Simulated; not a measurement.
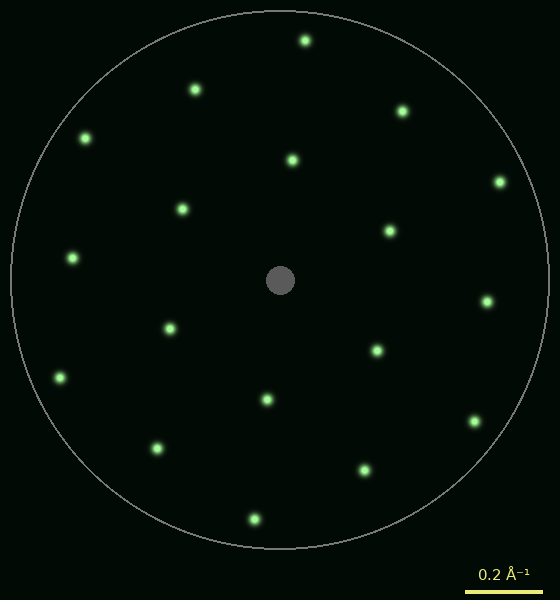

Simulated LEED pattern at 110 eV and normal incidence, from the upper face of a slab model. Spot positions follow from the surface net; brightness is a rough single-scattering estimate from the outer layers, good only for telling present from absent.

**What surface net do the spots show?**

The spots form a hexagonal reciprocal net with shortest vectors 0.313 and 0.313 Å⁻¹ at 60.0°. The primitive real-space mesh has edges 3.69 and 3.69 Å at 60.0° (or its supplement) and area 11.8 Å².

The slab has composition NbTe2 (3 atoms a cell, 3.7 Å thick). Structure: coordinates from a relaxation with the program, DFT PBE, scalar-relativistic, plane waves, PAW; the starting structure was generated, so it need not be a known form of this composition.

```xyz
3
Lattice="3.6910 0.0000 0.0000 -1.8455 3.1965 0.0000 0.0000 0.0000 30.9607" Properties=species:S:1:pos:R:3 pbc="T T T"
Nb    0.0000    0.0000    9.0078
Te    1.8455    1.0655    7.1584
Te    1.8455    1.0655   10.8572
```

**Which atoms form the outermost layer?**

The highest atoms of the upper face (within 0.6 Å of the top) are Te; the spot positions alone do not show this.

Run time: the PBE cell relaxation behind this (3 atoms in its input) took 4.3 min of wall time on one thread of Arm Neoverse V1, with a peak memory of 0.73 GiB. Launch command: `dft run input.yaml --threads 1 --pin off --max-ram 2048MiB --backend cpu --events-out ev --progress --plain --runs-dir out`. The host was shared, so the time is rough. The program was a development build.
